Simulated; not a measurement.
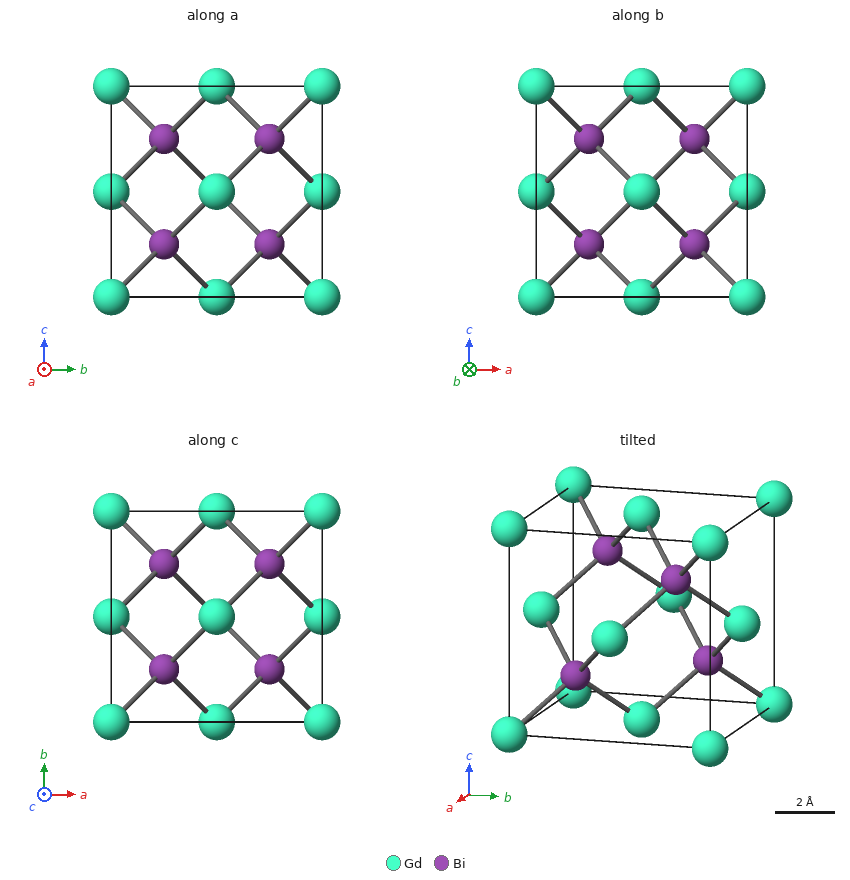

Shown here is a ball-and-stick view of the crystal, taken along the a axis, along the b axis, along the c axis and slightly off an axis. The conventional unit cell is outlined; an atom on or near a face, edge or corner is repeated at each equivalent position.

Lattice parameters: a = 7.153 Å, b = 7.153 Å, c = 7.153 Å, α = 90.00°, β = 90.00°, γ = 90.00°.

> Record the structure as a table of Wyckoff sites.

Space group F-43m (No. 216).
```json
{"atom": "Gd", "site": "4a", "x": "0.0000", "y": "0.0000", "z": "0.0000"}
{"atom": "Bi", "site": "4d", "x": "0.2500", "y": "0.2500", "z": "0.7500"}
```

The structure was taken from a structure type filled with these elements by a generator (whether the compound takes this form wasn't checked). Earlier steps of the study may have refined or changed the cell and positions. It was the input of a calculation with the program.

The PBE+U single point behind this (4 atoms in its input) took 13 s on 2 threads of Intel Xeon Platinum 8488C (Sapphire Rapids), with a peak memory of 0.69 GiB. The host was shared, so the time is rough. The program was a development build.
